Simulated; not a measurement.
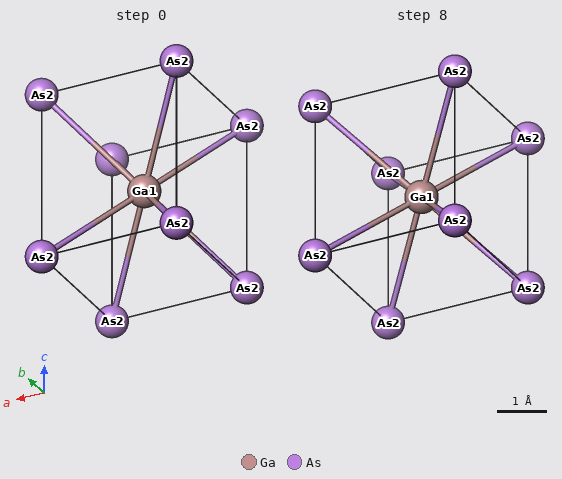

The structure of solid GaAs (built on the CuAu (L1_0)_123 type) before (left) and after (right) a relaxation, at one scale.

Style: ball-and-stick. Shown: the cell of the calculation, from a free direction.

Case: CuAu (L1_0) type (P4/mmm, No. 123).

Theory: DFT r2SCAN, scalar-relativistic, plane waves, PAW. Settings: plane-wave cutoff 500 eV; k-point mesh 18 × 18 × 14; occupations gaussian; smearing width 0.1 eV; no spin polarisation; cell and atoms relaxed; force threshold 0.01 eV/Å; at most 80 steps.

**Describe what moved and what it gained.**

The energy falls by 6.4 meV per atom in 6 accepted moves (8 points after the start). All forces vanish by symmetry, so only the cell relaxes. The pressure goes from 0.07 to 0.00 GPa. The line search rejected the trial step at point 4 of the run, counted from 0. At 1 point the geometry stayed and the basis and grid were re-selected for the new cell (energy shift of 0.1 meV per atom at most each time). No atom moves by more than 0.005 Å relative to the cell. The volume changes by −1.0 %, with a = b 3.142 → 3.257 Å (+3.6 %), c 3.813 → 3.513 Å (−7.9 %). Some distances before and after: Ga1–As2 2.927 → 2.896 Å. The space group stays P4/mmm (No. 123). The run took 6.1 min on 1 thread of Arm Neoverse V2, on a shared host, peak memory 0.73 GiB.
